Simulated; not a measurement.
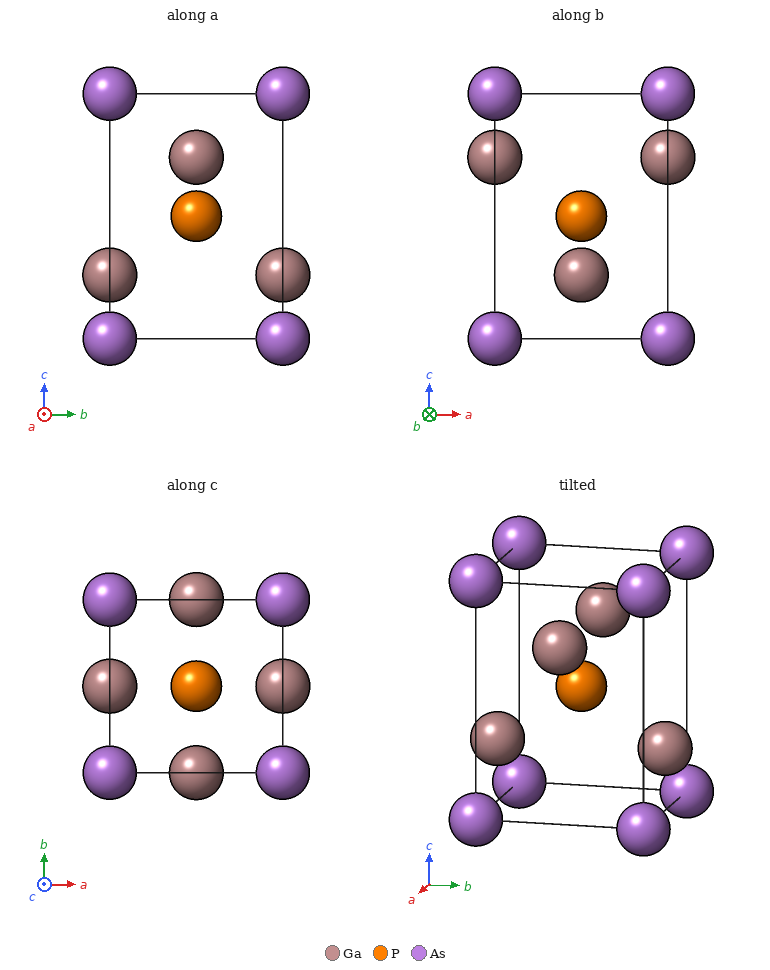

Spheres-only drawing of the structure, looking along the a axis, along the b axis, along the c axis and slightly off an axis. The lines enclose the conventional unit cell; boundary atoms appear with their images.

Lattice parameters: a = 3.8101 Å, b = 3.8101 Å, c = 5.3909 Å, α = 90.000°, β = 90.000°, γ = 90.000°.

### Express the structure as a CIF in P1 with every atom of the cell, with free fractional coordinates to two decimals.

```cif
data_structure
_symmetry_space_group_name_H-M 'P 1'
_symmetry_Int_Tables_number 1
_cell_length_a 3.8101
_cell_length_b 3.8101
_cell_length_c 5.3909
_cell_angle_alpha 90.000
_cell_angle_beta 90.000
_cell_angle_gamma 90.000
_cell_volume 78.26
loop_
_atom_site_label
_atom_site_type_symbol
_atom_site_fract_x
_atom_site_fract_y
_atom_site_fract_z
_atom_site_occupancy
Ga1 Ga 0.00 0.50 0.74 1
Ga2 Ga 0.50 0.00 0.26 1
P1 P 0.50 0.50 0.50 1
As1 As 0.00 0.00 0.00 1
```

Its origin is a structure type filled with these elements by a generator (whether the compound takes this form wasn't checked). The cell was then strained or its atoms displaced on purpose. It was relaxed at fixed volume with DFT PBE, scalar-relativistic, plane waves, PAW.

At this level of theory the cell isn't at rest (compressed, at 12 GPa), so its distances can differ from those at equilibrium, the more so the softer the solid.

Time and hardware: the PBE fixed-volume relaxation behind this (4 atoms in its input) took 41 s (wall time) on one thread of AMD EPYC 7R43 (Zen 3), with a peak memory of 0.45 GiB. The command was `dft run input.yaml --threads 1 --pin off --max-ram 2560MiB --backend cpu --events-out ev --progress --plain --runs-dir out`. The host was shared, and the program was a development build.
